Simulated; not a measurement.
Band-structure calculation of GdCu2Si2

System: GdCu2Si2 (5 atoms in the cell).
Method: DFT PBE, scalar-relativistic, plane waves, PAW, spin-polarised.

Figures and captions count atoms from 1; the log counts them from 0 in places.

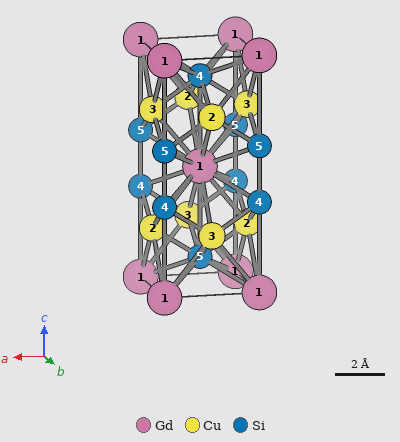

**Figure 1.** The structure as given in the input (ball-and-stick view of the cell 2 times as large as that of the calculation, set on its symmetry axes, seen at an oblique angle; atoms are numbered from 1 in the order of the input).

### Input
```yaml
crystal:
  lattice:
    - [-2.005856048, 2.005856048, 4.9853914534]
    - [2.005856048, -2.005856048, 4.9853914534]
    - [2.005856048, 2.005856048, -4.9853914534]
  atoms:
    - { symbol: Gd, position: [0.0, 0.0, 0.0], spin: 7.65 }
    - { symbol: Cu, position: [0.75, 0.25, 0.5] }
    - { symbol: Cu, position: [0.25, 0.75, 0.5] }
    - { symbol: Si, position: [0.3813460897, 0.3813460897, 0.0] }
    - { symbol: Si, position: [0.6186539103, 0.6186539103, 0.0] }
basis:
  ecutwfc: 420
  ecutrho_ratio: 4
kpoints:
  mp_grid: { grid: [10, 10, 10] }
  band_path:
    path:
      - [[0.0, 0.0, 0.0], [0.0, 0.0, 0.5], [0.25, 0.25, 0.25], [0.0, 0.5, 0.0], [0.0, 0.0, 0.0], [0.5, 0.5, -0.5], [0.29047073, 0.70952927, -0.29047073]]
      - [[-0.29047073, 0.29047073, 0.29047073], [0.0, 0.0, 0.0]]
      - [[0.0, 0.0, 0.5], [-0.08094145, 0.08094145, 0.5]]
      - [[0.5, 0.5, -0.08094145], [0.5, 0.5, -0.5]]
    npoints: 14
hamiltonian:
  xc: pbe
scf:
  occupations: { method: gaussian, width: 0.05 }
  lower_state_search: "off"
  n_extra_bands: 26
output:
  forces: true
  stress: true
  eigenvalues: true
  populations: true
  hubbard: { sites: [{ species: Gd, l: f }] }
  dos: { projected: true, de: 0.02, nscf_kmesh: { grid: [15, 15, 15] } }
  bader: true
  write_density: true
  write_potential: true
  elf: true
  volumetric_format: npy
magnetization:
  spin_polarized: true
checkpoint:
  read: start.run
  write: ck
  compress: false
  write_wavefunctions: false
  write_every: 100000
```

Hardware: 4 threads of Arm Neoverse V2, 24 GiB of memory available, shared host.

Run as:
```bash
dft run input.yaml --threads 4 --pin off --max-ram 8192MiB --backend cpu --events-out ev --progress --plain --runs-dir out
```

### Output
```
Warning: checkpoint.read: spin seed differs: saved 8d924785e9b9…, current 54cb2d62cb0f…; the loaded state replaces the seed-built initial guess (but the starting_ns of a DFT+U solve that opens without the state's occupation matrices), so the run may converge into the producing seed's basin, or, where the symmetry group that follows from this deck's starting moments and starting_ns does not hold the saved magnetisation, lose that magnetisation at its first build. Where atoms have moved since the state was saved, this difference can also decide whether moments are moved with them. A self-consistent run of this deck without the state starts from its starting moments and, under a DFT+U term, its starting_ns
Warning: checkpoint.read: basis.fft_grid_basis: the saved state records [[1, 0, 1], [0, 1, 1], [0, 0, 1]]; without it this run's FFT boxes would lie on [[1, 0, 0], [0, 1, 0], [0, 0, 1]]; this run lays them on the saved basis, on which the saved density and orbitals are stored
Gd: projections on atomic orbitals take those of the free atom [Kr 4d10] 4f7 5s2 5p6 5d1 6s2, of charge +0.00 (hamiltonian.pseudopotentials.projection_atoms); the dataset's partial waves leave at most 2.5e-4 of an orbital's norm unspanned inside its sphere
scf.n_extra_bands = 26 over 32 filled bands (N_el = 64.0): the run solves 58 bands
Engine: dft, aarch64-unknown-linux-gnu
Pseudopotentials: kind: paw
Pseudopotential: Gd, paw, valence charge 18, recommended cutoff 420 eV (normal), Gd.paw
Pseudopotential: Cu, paw, valence charge 19, recommended cutoff 420 eV (normal), Cu.paw
Pseudopotential: Si, paw, valence charge 4, recommended cutoff 420 eV (normal), Si.paw
Functional definition: PBE
  parameter kappa = 0.804
  parameter beta = 0.06672455060314922
  exchange = pbe_x(kappa = kappa, mu = beta*pi^2/3)
  correlation = pbe_c(beta = beta)
Crystal: 5 atoms, lattice volume = 80.234 Å³
Basis set: ecut = 420 eV, 1589 PW (Γ), FFT grids on a1+a3, a2+a3, a3, exchange–correlation on 54×54×80 points (8 copies of the dense FFT grid, shifted against one another)
Bands: 58, of which v1, the nominal top of the filled ones, is band 32 counted from 1 (31 counted from 0)
Symmetry: 16 space group operations
Space group: I4/mmm (ITA 139), of the structure as read, at distance tolerance 4.3e-5 Å
Magnetic group: BNS 139.531 (UNI 1191), of the structure as read, at distance tolerance 4.3e-5 Å
k-points: 102 of 1000
Non-local potential: Gd, projectors of the file, l = 0: 3, l = 1: 2, l = 2: 2, l = 3: 3
Non-local potential: Cu, projectors of the file, l = 0: 3, l = 1: 2, l = 2: 3, l = 3: 1
Non-local potential: Si, projectors of the file, l = 0: 2, l = 1: 2, l = 2: 2
PAW form: soft (Blöchl's): semilocal exchange-correlation on the pseudo side does not see the compensation charge
PAW one-centre angular grid: Gd, 590 points (default); XC on 64 Gauss nodes
PAW one-centre angular grid: Cu, 590 points (default); XC on 64 Gauss nodes
PAW one-centre angular grid: Si, 110 points (default); XC on 64 Gauss nodes
Initial density: read from a saved state, or passed on in memory by an earlier SCF of this step, an earlier step, the calling program or the single point that the run made first
Stability of the state it starts from, as read at its close in the collinear treatment: not read negative (Ritz values of 1 − χ₀K, real part plus size of imaginary part, from 0.99 to 1.1, by its mixing steps under the symmetry group of the SCF that read it); its run was given moments
Starting moments: Σ|m| = 7.65 μB on 1 of 5 sites; this step starts from the density that it was given
Initial wavefunctions: pseudopotential atomic-orbital guess
Functional: x = pbe(κ = 0.804, μ = 0.2195149727645171), c = pbe(β = 0.06672455060314922)
iter 1 solved again at ethr=3.53e-7 eV; its pass at ethr=3.10e-3 eV (dr2=2.26e-4 eV) is discarded
SCF iter   1: F=—  HF=-23857.200966 eV  |F-HF|=—  |Δ(HF+E_count)|=         —  Δρ=2.76e-7 (↑2.51e-7 ↓2.76e-7)  dr2=1.18e-10  dr2_m=5.96e-12  M=6.973 μB ∫|m|=7.135 μB  β_m=0.30  ethr=3.53e-7  ⟨swp⟩=4.7  Hψ=81569  notcnv=0
eigensolver tolerance schedule: the retry pair's looser diagonalisation over-reported the residual by 1917699.26 of it (diagonalisation noise at an unbounded share of the residual, at the tolerance the schedule requests for it); recorded, not acted on — ethr = c·dr2/N_el stays at c = 1.0e-1
preconditioner: auto → Kerker (q_TF=auto, 2.627 Å⁻¹)  [metal: Δε(μ)=0.012 eV  Ē_g=14.205 eV  σ=0.050 eV  W_gap=0.14  n_scr=32 (ndim 8)  ℏωp=28.1 eV  f_vac=0.000  D(μ)=1.44/eV (n_scr^D=10)]
spin=Collinear: Kerker preconditioning applied to the charge; magnetization (m = ρ↑ − ρ↓) channel mixes plain (no charge-response kernel on spin).
SCF iter   2: F=—  HF=-23857.200964 eV  |F-HF|=—  |Δ(HF+E_count)|=   1.74e-6  Δρ=2.30e-7 (↑2.30e-7 ↓2.14e-7)  dr2=9.18e-11  dr2_m=6.10e-13  M=6.973 μB ∫|m|=7.135 μB  β_m=0.24  ethr=1.00e-12  ⟨swp⟩=12.5  Hψ=73599  notcnv=0
SCF iter   3: F=-23857.200964 eV  HF=-23857.200964 eV  |F-HF|=7.28e-12  |Δ(HF+E_count)|=  2.55e-11  Δρ=9.16e-8 (↑9.16e-8 ↓7.98e-8)  dr2=1.25e-11  dr2_m=4.97e-13  M=6.973 μB ∫|m|=7.135 μB  ethr=1.00e-12  ⟨swp⟩=4.0  Hψ=41965  notcnv=0
SCF 1 converged in 3 iterations: F = -23857.200964 eV  dr2 = 1.25e-11
  greatest PAW one-centre occupation: 1.000 electrons in one spin orbital (limit 2), on the Cu atom at site 2 (counted from 0), in its partial waves of l = 0
NSCF: frozen V_eff on 130 k-points
NSCF: frozen V_eff on 288 k-points
SCF converged after 3 iterations
Magnetization: 6.9727 μB (35.4864 up, 28.5136 down)
Absolute magnetization: 7.1414 μB (∫|ρ↑−ρ↓|, with the PAW one-centre terms)
Spin contamination: 0.0504 ħ² per cell (⟨S²⟩ above its minimum at these occupations)
Per-site moments (μB) at R_I (Å): [(6.955512829617943, 1.2678304920322216), (-0.007726512956630007, 0.9881567976765193), (-0.0077265129566299485, 0.9881567976765193), (-0.018397773069373135, 0.9760347140314822), (-0.018397773069373177, 0.9760347140314822)]
Free energy (F): -23857.200964 eV
Harris-Foulkes:  -23857.200964 eV  (|F-HF|=7.28e-12)
Internal energy: -23857.199163 eV  (E = F + TS)
E sigma→0 (E₀):  -23857.200063 eV
Entropy (-TS):   -0.001801 eV (-0.360 meV/atom)
Fermi energy:    13.775343 eV
--- Per-component energies (eV) ---
  E_band       = -794.430704
  E_kinetic    = 1086.796176
  E_local      = -12553.074439  (includes V_loc(G=0)·N_el)
  E_nonlocal   = 1111.839148
  E_hartree    = 5571.949909
  E_xc         = -526.800779
  E_vxc        = -583.078183  (∫ρ·V_xc dr)
  E_paw        = -10794.234844  (= ΣΔE_a)
  E_vpaw       = -1000.814308  (= ΣTr[D̂ρ^β])
  E_aug_tail   = 0.000618  (compensation charges beyond the density's cutoff)
  E_ewald      = -7753.674951
  E_smearing   = -0.001801  (= −TS)
  E_closure    = 0.000000  (closes the sum)
  Σ components = -23857.200964   (vs F -23857.200964, Δ=0.00e0)
--- Forces (eV/Å), atoms counted from 1 ---
  atom   1  Gd     0.00000000     0.00000000    -0.00000000
  atom   2  Cu     0.00000000     0.00000000     0.00000000
  atom   3  Cu     0.00000000     0.00000000     0.00000000
  atom   4  Si     0.00000000     0.00000000    -0.00033544
  atom   5  Si     0.00000000    -0.00000000     0.00033544
  max |Σ_I F_I| component: 5.20e-17 eV/Å
--- Stress (GPa, compression-positive) ---
        0.025464       0.000000       0.000000
        0.000000       0.025464       0.000000
       -0.000000       0.000000       0.000240
  P = ⅓ Tr σ = 0.0171 GPa (0.171 kbar)
--- Band table (eV; the first three rows and the last of 204) ---
  k-point 0 ↑: bands = ["-99.5470", "-99.5451", "-56.9238", "-56.9212", "-56.9053", "-56.9053", "-56.8908", "-56.8908", "-31.0136", "-8.4937", "-8.4048", "-8.4048", "2.6939", "6.8835", "7.6491", "9.2416", "9.2416", "9.3878", "9.4350", "9.4350", "9.4689", "9.4810", "9.5856", "9.7051", "9.7051", "10.3012", "10.3550", "10.3550", "10.5464", "10.6921", "10.7577", "11.1729", "11.9497", "11.9497", "12.8109", "14.6761", "14.6761", "16.2534", "16.2592", "17.4667", "17.7504", "17.9551", "18.9705", "18.9705", "22.6368", "22.6368", "22.8219", "22.8838", "23.7110", "23.7110", "24.2118", "24.9337", "25.4153", "25.4153", "26.2504", "27.1479", "29.2299", "29.9920"]
  k-point 1 ↑: bands = ["-99.5469", "-99.5452", "-56.9236", "-56.9213", "-56.9055", "-56.9038", "-56.8923", "-56.8907", "-31.0125", "-8.4901", "-8.4224", "-8.4181", "2.8815", "6.8472", "7.7921", "9.1568", "9.2800", "9.3789", "9.4322", "9.4380", "9.4532", "9.4828", "9.5554", "9.7089", "9.7247", "10.0480", "10.2875", "10.4911", "10.6519", "10.7015", "10.7088", "10.8476", "11.8566", "12.0248", "12.5540", "13.6063", "15.2355", "16.7973", "16.9569", "17.0513", "17.8063", "18.9205", "18.9925", "19.5797", "20.9690", "22.0866", "22.2214", "22.7385", "23.6284", "23.6957", "24.0074", "25.8550", "25.9962", "26.2476", "26.7291", "28.7554", "29.9301", "30.2002"]
  k-point 2 ↑: bands = ["-99.5467", "-99.5454", "-56.9233", "-56.9216", "-56.9058", "-56.8999", "-56.8963", "-56.8904", "-31.0097", "-8.4811", "-8.4643", "-8.4528", "3.3822", "6.7812", "8.0384", "8.9797", "9.2982", "9.3703", "9.4162", "9.4441", "9.4453", "9.4890", "9.5033", "9.7431", "9.7530", "9.8139", "9.9418", "10.4166", "10.5629", "10.5908", "10.6438", "10.8288", "11.7708", "12.0721", "12.1681", "12.6471", "16.4153", "16.6833", "17.1710", "17.6002", "18.4203", "18.4551", "19.1754", "19.4890", "21.1687", "21.3898", "22.3091", "22.8470", "23.7260", "23.7832", "24.3621", "26.1314", "26.9546", "27.0537", "27.5201", "29.1819", "30.0632", "30.2931"]
  k-point 101 ↓: bands = ["-99.5514", "-99.5495", "-56.9251", "-56.9225", "-56.9114", "-56.9114", "-56.8969", "-56.8969", "-27.9561", "-6.3317", "-6.1801", "-6.1801", "4.0302", "4.3210", "8.7134", "9.4211", "9.4211", "9.5984", "9.8697", "10.1582", "10.2357", "10.2357", "10.7527", "11.1701", "12.1271", "12.1271", "13.2423", "13.3966", "14.4586", "14.4792", "14.5234", "14.5234", "14.6441", "14.8536", "14.8536", "15.9237", "15.9237", "16.1043", "16.9236", "16.9398", "18.3381", "18.5955", "18.5955", "18.8505", "19.2519", "19.2519", "19.5881", "21.7788", "24.1126", "27.4274", "28.1844", "28.1844", "28.5608", "28.8793", "28.8793", "29.1305", "29.6695", "32.2013"]
--- Löwdin populations: 5 sites ---
  site symbol       q [e]    m [muB]
     0     Gd     17.9091     7.0787
     1     Cu     18.3235    -0.0080
     2     Cu     18.3235    -0.0080
     3     Si      4.5201    -0.0428
     4     Si      4.5201    -0.0428
  spilling = 0.006308 (of n_electrons = 64.000000)
--- Bader charges: 5 sites ---
  site symbol  charge [e]  shift [e]    m [muB]
     0     Gd      1.4738     0.0000     7.0012
     1     Cu     -0.2940     0.0071    -0.0026
     2     Cu     -0.2940     0.0071    -0.0026
     3     Si     -0.4429     0.0071    -0.0116
     4     Si     -0.4430     0.0071    -0.0116
  estimated error of the sums over rays = 6.3e-4 e
--- Occupation matrices: 1 shell (Löwdin-built; ε = 2.00e-2, provisional) ---
  Gd0 f_4F: site group D4h (4/mmm)
  Gd0 f_4F up     Tr n = 6.9919  λ = 0.998 0.999 0.999 0.999 0.999 0.999 0.999  [7× z3 0.14 Eu(0.57)]
  Gd0 f_4F dn     Tr n = 0.1309  λ = 0.009 0.009 0.017 0.021 0.021 0.023 0.030  [7× z3 0.14 Eu(0.57)]
  Tr n, λ and their labels are of the run-group-symmetrised matrices; stabiliser: 16 of 32 elements of G0×{1,Θ} (closed), max defect 2.7e-15 at τ = 4.2e-3
```

### File bader_charges.tsv
```
# site	symbol	x_ang	y_ang	z_ang	partial_charge_e	electrons	volume_ang3	relative_density_drop	shared_charge_e	partial_wave_shift_e	spin_moment_mub
# quadrature_error_electrons = 6.3e-4
0	Gd	0.0000	0.0000	0.0000	1.47382	62.52618	17.28	-	1.47382	0.00000	7.00123
1	Cu	0.0000	2.0059	2.4927	-0.29396	29.29396	14.19	-	-0.29396	0.00706	-0.00261
2	Cu	2.0059	0.0000	2.4927	-0.29396	29.29396	14.19	-	-0.29396	0.00706	-0.00261
3	Si	0.0000	0.0000	3.8023	-0.44289	14.44289	17.29	-	-0.44289	0.00706	-0.01163
4	Si	0.0000	0.0000	6.1685	-0.44300	14.44300	17.29	-	-0.44300	0.00706	-0.01163
```

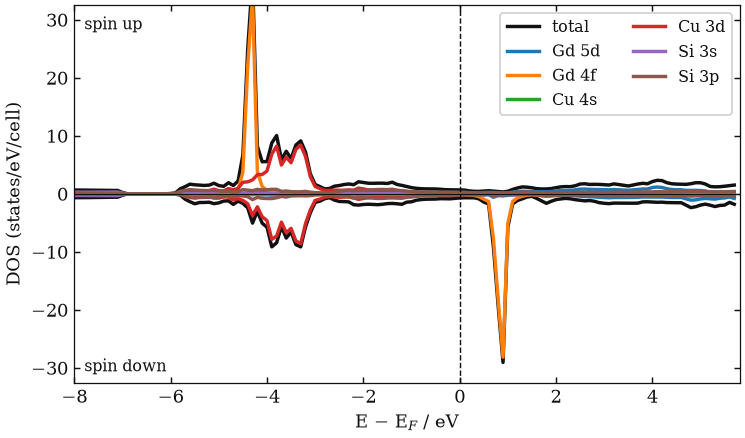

**Figure 2.** Density of states (projected on Löwdin-orthogonalised atomic shells), with energies from the Fermi level. There are states at the Fermi level: a metal at this level of theory.

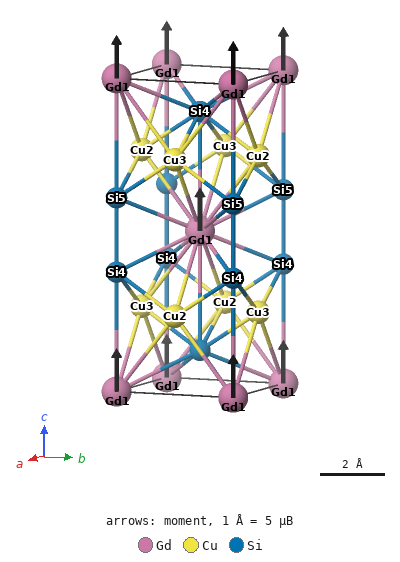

**Figure 3.** Magnetic moments of the sites as black arrows (ball-and-stick view of the cell 2 times as large as that of the calculation, set on its symmetry axes, seen slightly off an axis; atoms are numbered from 1 in the order of the input); small moments hardly show. The run is collinear, so the axis drawn is arbitrary. Site moments: Gd1 (6.96 μB). They are counted near the atoms and needn't add up to the moment of the cell.

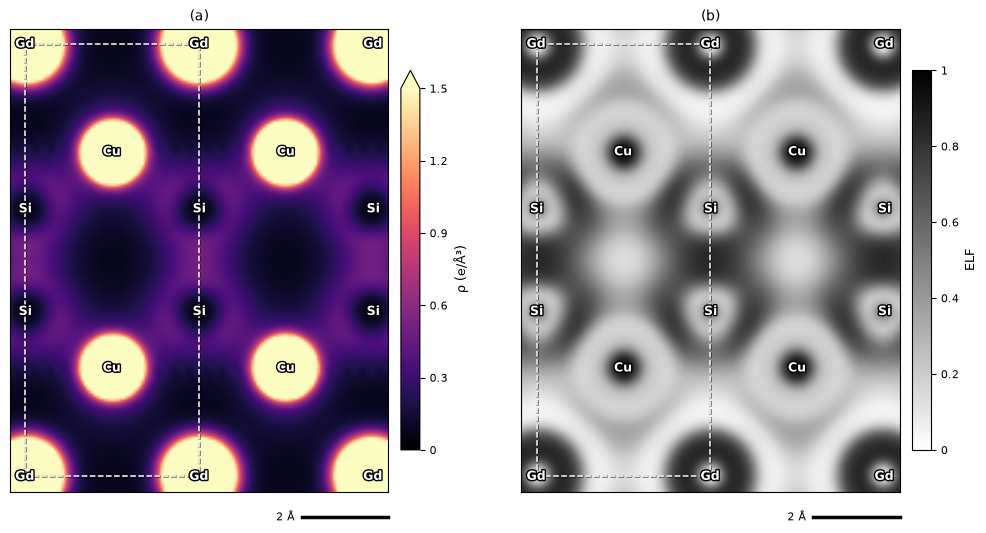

**Figure 4.** (a) valence charge density (pseudo); (b) ELF on the (010) plane of the conventional cell. The section cuts through Gd, Cu and Si sites. Si–Si (2.37 Å): ρ is about 0.5 e/Å³ halfway, a local maximum along the line; the ELF peaks at about 0.85 between the atoms, which marks a covalent bond. Cu–Si (2.40 Å): ρ at the midpoint is about 0.4 e/Å³; the ELF is about 0.50 at the midpoint. Gd–Cu (3.20 Å): the density is about 0.14 e/Å³ at the midpoint; the ELF is about 0.15 at the midpoint; no localised pair between them. Away from the nuclei the density in this plane falls to 0.08 e/Å³ at its lowest. The strong features right at Gd and Cu lie inside the PAW spheres (semicore, d or f shells) and say nothing about bonding. The fields are those of the smooth PAW valence density.

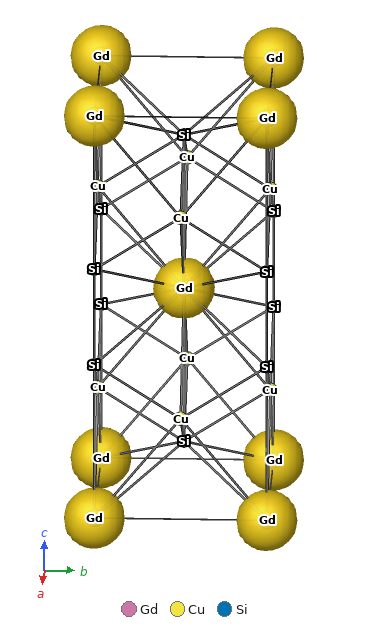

**Figure 5.** Isosurfaces of the spin density (up minus down) at +1 (yellow) and −1 e/Å³ (cyan), seen at an oblique angle. Sticks mark near contacts. The outline is the cell set on symmetry axes. The cell of the calculation (5 atoms) carries 7.0 μB net. Only one sign reaches the isovalue.

### Key numbers

```tsv
quantity	value
outcome	converged
space group (tolerance 0.01 Å)	I4/mmm (139)
electrons treated	64
free energy	−23857.2010 eV
Fermi energy	13.775 eV
gap on the k-point mesh	none (metallic)
net moment of the cell	6.97 μB
integrated absolute moment	7.14 μB
pressure	0.02 GPa
largest force (length of the vector)	under 0.001 eV/Å
wall time	51 s (CPU time 3.3 min)
peak memory	1.6 GiB
```

### Notes

Warnings of the run: no lower state was ruled out.
